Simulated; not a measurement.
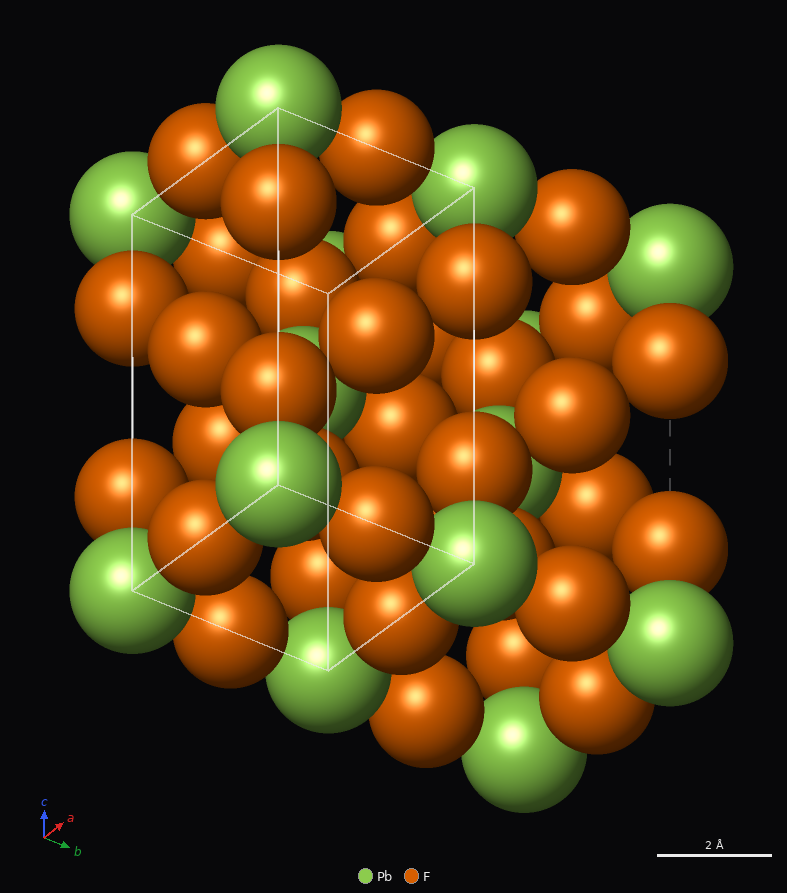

An orthographic space-filling view of the structure, from a general direction. A block of 1×2×1 cells is shown, with one conventional unit cell in solid outline. Cell: a = 4.288 Å, b = 4.288 Å, c = 7.878 Å, α = 90.00°, β = 90.00°, γ = 90.00°.

Describe the arrangement of the atoms.

The solid is PbF$_{4}$. The structure has I4/mmm (No. 139) symmetry and a body-centred tetragonal lattice. Atoms per cell: 10 (2 Pb, 8 F). About every Pb there are six F in a distorted octahedral arrangement at about 2.0 to 2.1 Å. F takes two kinds of site: 4c with two Pb in a linear arrangement at about 2.1 Å; 4e with one Pb at about 2.0 Å.

The structure comes from a structure type known for this compound. It was relaxed at fixed volume with DFT r2SCAN, scalar-relativistic, plane waves, PAW.

Time and hardware: the r2SCAN fixed-volume relaxation behind this (5 atoms in its input) took 9.7 s on 8 threads of Intel Xeon 6975P-C (Granite Rapids), with a peak memory of 0.9 GiB. The host was shared, and the program was a development build.
